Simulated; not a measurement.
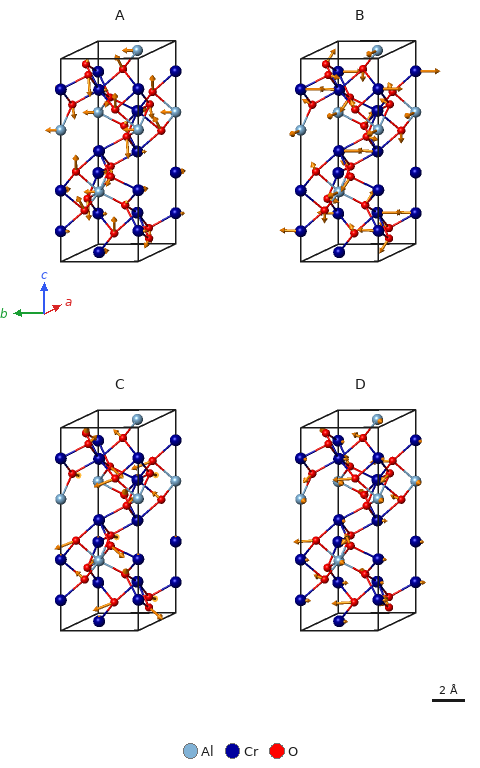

Four optical modes of crystalline AlCr$_{3}$O$_{6}$ (a generated structure) at the zone centre, in no order (one member of each degenerate set). The orange arrows give the relative displacements of the atoms. Style: ball-and-stick. Shown: the conventional cell (3 times the calculation's cell), from a free direction. Lengths and directions refer to the drawn axes.

Theory: DFT PBE, scalar-relativistic, plane waves, PAW. (plane-wave cutoff 420 eV; k-point mesh 6 × 6 × 6; occupations gaussian; smearing width 0.02 eV; collinear spin)

Frequencies are those without the non-analytic (LO–TO) term.

Q: Order them from the lowest to the highest frequency (imaginary ones first).

A: B (334 cm⁻¹), A (430 cm⁻¹), D (497 cm⁻¹), C (592 cm⁻¹). B, E: The kinetic energy is shared as Cr 64 %, O 22 %, Al 14 %. A, E: The kinetic energy is shared as O 66 %, Cr 23 %, Al 11 %. D, E: The kinetic energy is shared as O 76 %, Cr 16 %, Al 8 %. C, A: The Al atoms hardly move; it stretches the Cr–O bonds (2.01 Å); the kinetic energy is shared as O 99 %, Cr 1 %.

The PBE phonon run behind this took 72 min (wall time) on 4 threads of Intel Xeon at 2.7 GHz, with a peak memory of 3.8 GiB. Launch command: `dft run input.yaml --threads 4 --pin off --max-ram 8192MiB --backend cpu --events-out ev --progress --plain --runs-dir out`. The host was shared with other jobs. The program was a development build.
